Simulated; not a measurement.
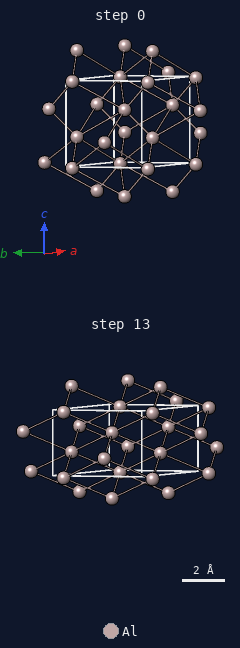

The structure of a crystal of Al (built on the trigonal selenium_152 type) (coarse preliminary run) before (top) and after (bottom) a relaxation, at one scale.

Style: ball-and-stick. Shown: the cell of the calculation, from a free direction.

Case: trigonal selenium type (P3_121, No. 152).

Method: DFT PBE, scalar-relativistic, plane waves, PAW.

Input file:
```yaml
crystal:
  lattice:
    - [3.7157348468, 0.0, 0.0]
    - [-1.8578674235, 3.2179207711, 0.0]
    - [0.0, 0.0, 4.2156255675]
  atoms:
    - { symbol: Al, position: [0.2254, 0.0, 0.3333333333] }
    - { symbol: Al, position: [0.0, 0.2254, 0.6666666667] }
    - { symbol: Al, position: [0.7746, 0.7746, 0.0] }
basis:
  ecutwfc: 420
kpoints:
  mp_grid: { grid: [6, 6, 4] }
hamiltonian:
  xc: pbe
scf:
  occupations: { method: gaussian, width: 0.1 }
  lower_state_search: "off"
output:
  forces: true
  stress: true
  eigenvalues: true
relax:
  adjacent_minimum: "off"
  f_tol: 0.04
  max_steps: 70
  cell: { stress_tol: 0.4 }
```

### What changed between the two?

Over 10 accepted moves (13 points after the start) the energy falls by 5.571 eV per cell of the calculation. The largest force component goes from 9.4 to 0.0021 eV/Å. The pressure goes from 43.85 to −0.09 GPa. The line search rejected the trial step at point 8 of the run, counted from 0. At 2 points the geometry stayed and the basis and grid were re-selected for the new cell (energy shift of 25.1 meV per cell of the calculation at most each time). The largest moves relative to the cell, 0.47 Å, are those of Al1, Al2 and Al3. Al2 goes along +b. Cell: a = b 3.716 → 4.366 Å (+17.5 %), c 4.216 → 3.203 Å (−24.0 %). Volume +4.9 %. Near-neighbour distances that change, for instance: Al1–Al2 2.020 → 2.737 Å, Al1–Al2 (another image) 2.924 → 2.738 Å. Bond angles that change, for instance: Al2–Al1–Al3 103.1° → 74.2°, Al2–Al1–Al2 78.9° → 105.8°, Al2–Al1–Al3 99.0° → 74.2°. The space group (tolerance 0.01 Å) goes from P3_121 (No. 152) to R-3m (No. 166). The run took of the order of 9 core-seconds on a shared host.

Limits of the set-up: the k-point mesh may be coarse for a cell with partly filled bands.
